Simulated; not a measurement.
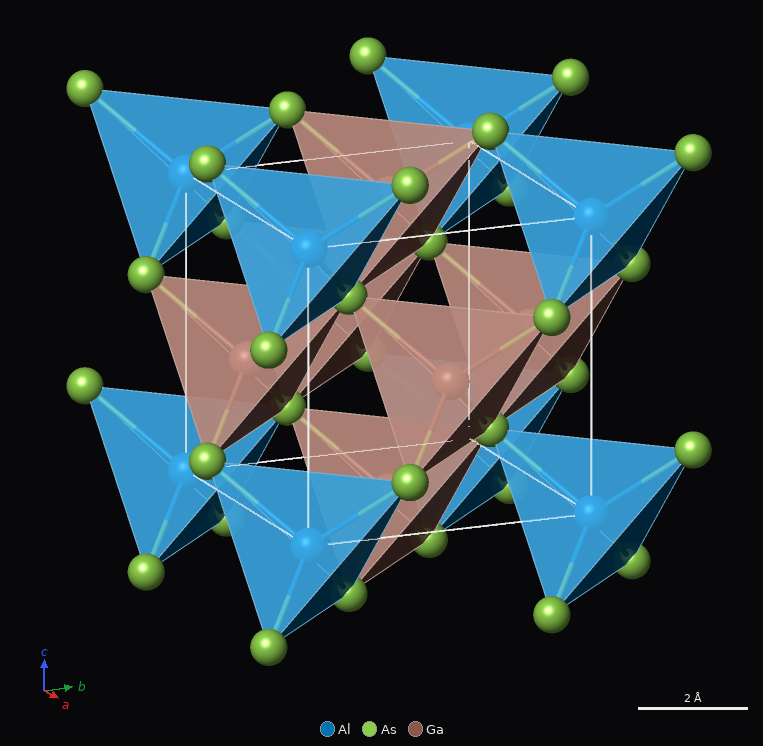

The image is a polyhedral drawing of a crystal, viewed slightly off an axis. The outline marks the conventional unit cell. A few atoms beyond the faces are included.

AlGa3As4, space group P-43m (No. 215), a = 5.670 Å, b = 5.670 Å, c = 5.670 Å, α = 90.00°, β = 90.00°, γ = 90.00°. It derives from a structure type filled with these elements by a generator (whether the compound takes this form wasn't checked). Earlier steps of the study may have refined or changed the cell and positions. A calculation with the program used it as input.

This one geometry was computed with an electronic-structure code (DFT, plane waves, PAW) at five levels of theory: r2SCAN, PBE, HSE06, PBE with spin-orbit coupling and PBE0. It was relaxed beforehand with r2SCAN.

**Which level gives the highest pressure at this volume, and what does that say about its equilibrium volume?**

Highest: PBE (2.5 GPa) and PBE with spin-orbit coupling (2.5 GPa), which points to the largest equilibrium volume. Lowest, with the smallest volume: r2SCAN (0.0 GPa) and PBE0 (0.3 GPa). Levels within 0.5 GPa of each other can't be told apart.

**How does the band gap change with the level of theory?**

PBE with spin-orbit coupling: a gap of 0.70 eV, direct; PBE: a gap of 0.80 eV, direct; r2SCAN: a gap of 1.30 eV, direct; HSE06: a gap of 1.67 eV, direct; PBE0: a gap of 2.25 eV, direct.

**Collect the results in a table.**

| level | cutoff (eV) | k-mesh of the run's cell | gap (eV) | pressure (GPa) |
| --- | --- | --- | --- | --- |
| r2SCAN | 500 | 4×4×4 | 1.30 | 0.0 |
| PBE | 420 | 4×4×4 | 0.80 | 2.5 |
| HSE06 | 420 | 4×4×4 | 1.67 | 0.5 |
| PBE with spin-orbit coupling | 420 | 4×4×4 | 0.70 | 2.5 |
| PBE0 | 420 | 4×4×4 | 2.25 | 0.3 |

Gaps are taken on the k-mesh, the band path or extra points of each run.

Cost: 5 timed runs behind this (inputs of 8 atoms) took 8.5 to 80 s of wall time each (median 15 s), on 2 threads of AMD EPYC 7R13 (Zen 3), plus one NVIDIA H100 GPU for 3 of the runs. For example: r2SCAN single point, 10 s on 2 threads; PBE band structure, 15 s on 2 threads; PBE0 single point, 67 s on one NVIDIA H100 GPU, with 2 threads; HSE06 single point, 80 s on one NVIDIA H100 GPU, with 2 threads. This isn't a like-for-like benchmark. The hosts were shared with other jobs. The program was a development build.
